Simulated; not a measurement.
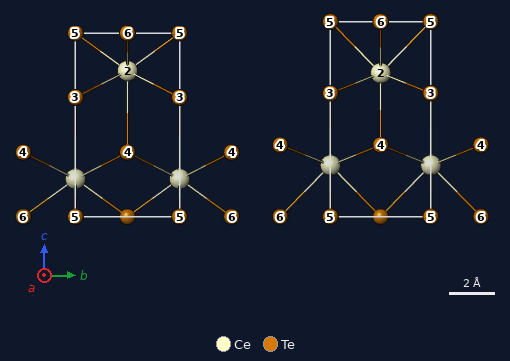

Two geometries of a crystal of CeTe₂ (a generated structure, set up in P4/nmm) (coarse preliminary run), drawn at one scale. One is the start of a relaxation, the other its converged end. The picture is a ball-and-stick view of the cell of the calculation, seen along the a axis.

All numbers below come from an electronic-structure code, DFT r2SCAN, scalar-relativistic, plane waves, PAW. Set-up: plane-wave cutoff 500 eV; k-point mesh 4 × 4 × 4; occupations gaussian; smearing width 0.1 eV; no spin polarisation; cell and atoms relaxed; force threshold 0.05 eV/Å; at most 80 steps.

### Which of the two is the end point?

The right one is the relaxed one. The energy falls by 352 meV per atom in 5 accepted moves (6 points after the start). The largest force component goes from 3.9 to 0.016 eV/Å. Pressure: 5.97 GPa at the start and 0.04 GPa at the end. At 1 point the geometry stayed and the basis and grid were re-selected for the new cell (energy shift of 0.1 meV per atom at most each time). The largest moves relative to the cell, 0.52 Å, are those of Ce atoms. Largest moves by element: Ce 0.52 Å, Te 0.15 Å. The drawn cell changes as follows: a = b 4.728 → 4.560 Å (−3.5 %), c 8.335 → 8.858 Å (+6.3 %); the volume changes by −1.1 %. Some distances before and after: Ce–Te 3.700 → 3.266 Å, Ce–Te 2.921 → 3.266 Å, Ce–Te 3.554 → 3.352 Å. Among the angles between lasting bonds that change: Ce–Te–Ce 108.1° → 88.6°, Ce–Te–Ce 110.2° → 120.8°, Ce–Te–Ce 140.4° → 148.3°. The space group stays P4/nmm (No. 129).

Limits of the set-up: 4f states are treated without a Hubbard U.

Cost: the r2SCAN cell relaxation behind this (6 atoms in its input) took 69 s of wall time on 4 threads of Arm Neoverse V2, with a peak memory of 1.1 GiB. Launch command: `dft run input.yaml --threads 4 --pin off --max-ram 10240MiB --backend cpu --events-out ev --progress --plain --runs-dir out`. The host was shared with other jobs. The program was a development build.
